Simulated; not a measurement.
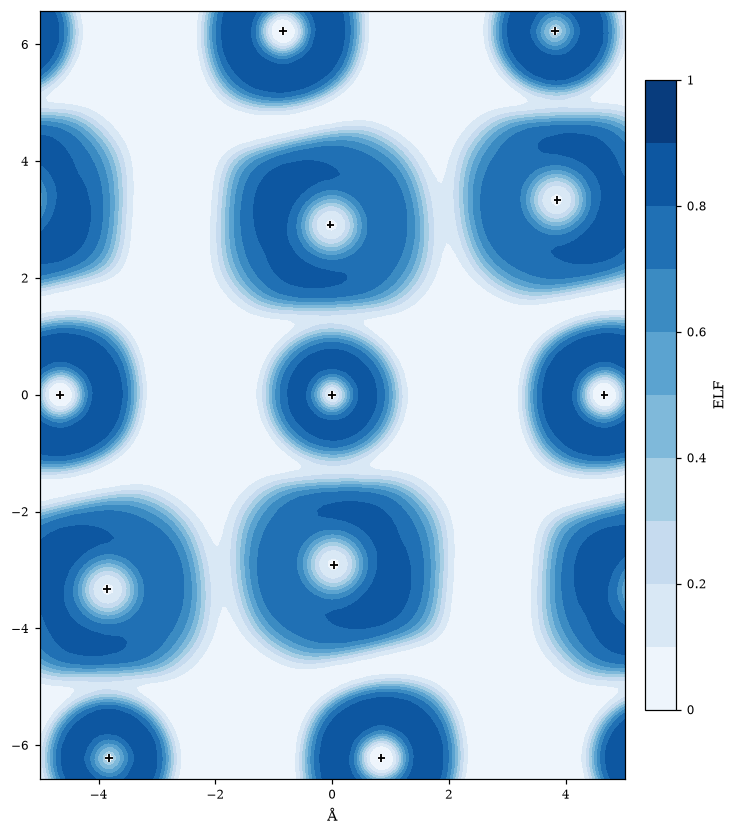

The ELF on a plane through atoms (crosses mark nuclei in the plane).

Method: DFT r2SCAN, scalar-relativistic, plane waves, PAW.

Candidates:
A. RbYSe$_{2}$, a = 4.22 Å, b = 4.22 Å, c = 23.83 Å, α = 90.00°, β = 90.00°, γ = 120.00°. Space group R-3m; a generated structure, not necessarily the stable one; built by placing these elements on a known structure type.
B. Rb$_{4}$GdY$_{2}$LuSe$_{8}$, a = 8.43 Å, b = 8.43 Å, c = 9.32 Å, α = 63.06°, β = 63.08°, γ = 59.96°. Built by placing these elements on a known structure type; spin-polarised.

Question: Which candidate gave the map?

Answer: Candidate B: Rb$_{4}$GdY$_{2}$LuSe$_{8}$ on the (11̄0) plane of the calculation cell, which holds Rb, Gd, Y and Se. Y–Se (2.90 Å): the ELF is about 0.40 at the midpoint; a closed-shell, largely ionic contact. Gd–Se (2.91 Å): the ELF is about 0.30 at the midpoint and 0.15 at its lowest between the atoms; no shared electron pair shows on this line.

Of two timed runs behind this (r2SCAN cell relaxation; inputs of 4 to 16 atoms), the shorter needed 16 s of wall time and the longer 3.7 min, on 8 threads of Intel Xeon Platinum 8488C (Sapphire Rapids). The hosts were shared, and the program was a development build.
